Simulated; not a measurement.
## Electronic structure of Zn5Cd2S8 in real space

```
CELL_PARAMETERS angstrom
11.32151 5.42815 -5.42888
-0.00002 5.37332 5.37400
0.05031 -5.47849 5.47917
ATOMIC_POSITIONS crystal
Zn 0.50175 0.00000 0.00100
Zn 0.00175 0.50000 0.00100
Zn 0.75085 0.24411 0.99497
Zn 0.25085 0.74411 0.99497
Zn 0.24957 0.25027 0.50044
Zn 0.74957 0.75027 0.50044
Zn 0.74959 0.24959 0.50062
Zn 0.24959 0.74959 0.50062
Zn 0.25084 0.25561 0.99500
Zn 0.75084 0.75561 0.99500
Cd 0.50777 0.00000 0.50373
Cd 0.00777 0.50000 0.50373
Cd 0.48792 0.49983 0.98681
Cd 0.98792 0.99983 0.98681
S 0.63576 0.27131 0.63723
S 0.13576 0.77131 0.63723
S 0.13120 0.25688 0.13181
S 0.63120 0.75688 0.13181
S 0.37383 0.99991 0.63378
S 0.87383 0.49991 0.63378
S 0.36983 0.49987 0.14591
S 0.86983 0.99987 0.14591
S 0.13575 0.22855 0.63712
S 0.63575 0.72855 0.63712
S 0.63135 0.24294 0.13206
S 0.13135 0.74294 0.13206
S 0.87280 0.49985 0.11340
S 0.37280 0.99985 0.11340
S 0.86557 0.99993 0.59938
S 0.36557 0.49993 0.59938
```

Space group Cm (the run itself found P1); a generated structure, not necessarily the stable one.

All numbers below come from DFT PBE, scalar-relativistic, plane waves, PAW.

Core electrons are frozen (PAW), and the valence fields are smoothed inside the atomic spheres.

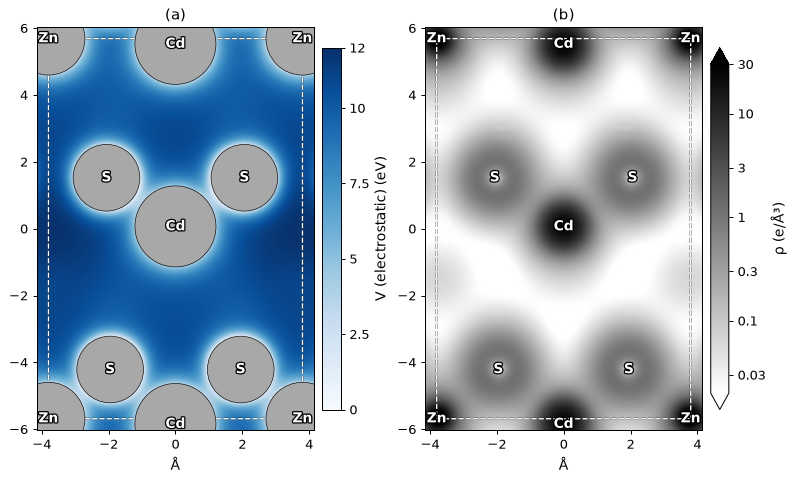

Figure 1. (a) electrostatic potential (local pseudopotential plus Hartree) felt by an electron; (b) valence pseudo-density on the (101̄) plane of the conventional cell. Grey discs cover the atomic cores in the potential map.

**Describe what can be read from this map.**

- Atoms in the plane: Zn, Cd and S.
- Cd–S (2.52 Å): ρ at the midpoint is about 0.42 e/Å³.
- Zn–S (2.36 Å): the density is about 0.49 e/Å³ at the midpoint.
- Cd–S (2.54 Å): the density is about 0.41 e/Å³ at the midpoint.
- Between the atoms the lowest density in this plane is 0.01 e/Å³.
- Outside the cores the potential energy rises away from the atoms and is highest about 2.3 Å from the nearest atoms; its zero is arbitrary.

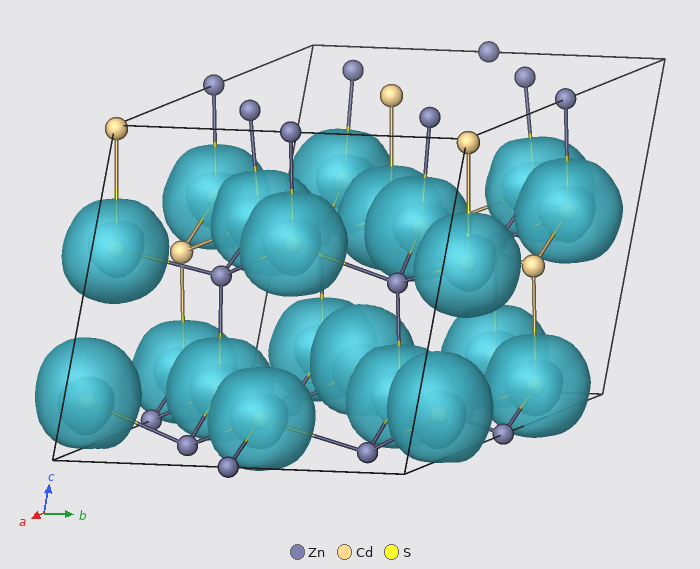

Figure 2. Isosurface of the ELF at 0.75 (cyan), seen slightly off an axis. Only the valence region is drawn (cores and ρ < 0.01 e/Å³ removed). Sticks mark near contacts.

**Where are the electrons localised?**

At this value the surface marks out 16 regions wrapped around S (the valence shell of each), counted in one cell of 30 atoms. Any copies at cell faces, edges or corners count once. Profiles from the grid: Zn–S (2.31 Å): the ELF peaks at about 0.90 in the valence shell of S, 0.8 Å from its nucleus, and is about 0.55 at the midpoint. Cd–S (2.50 Å): the ELF peaks at about 0.85 in the valence shell of S, 0.8 Å from its nucleus, and is about 0.35 at the midpoint.

**Metal or insulator at this level of theory?**

It is gapless in this calculation (a metal or semimetal).

Run time: the PBE single point behind this (15 atoms in its input) took 92 s of wall time on 4 threads of AMD EPYC 7R43 (Zen 3), with a peak memory of 1.8 GiB. The command was `dft run input.yaml --threads 4 --pin off --max-ram 9216MiB --backend cpu --events-out ev --progress --plain --runs-dir out`. The host was shared, so the time is rough. The program was a development build.
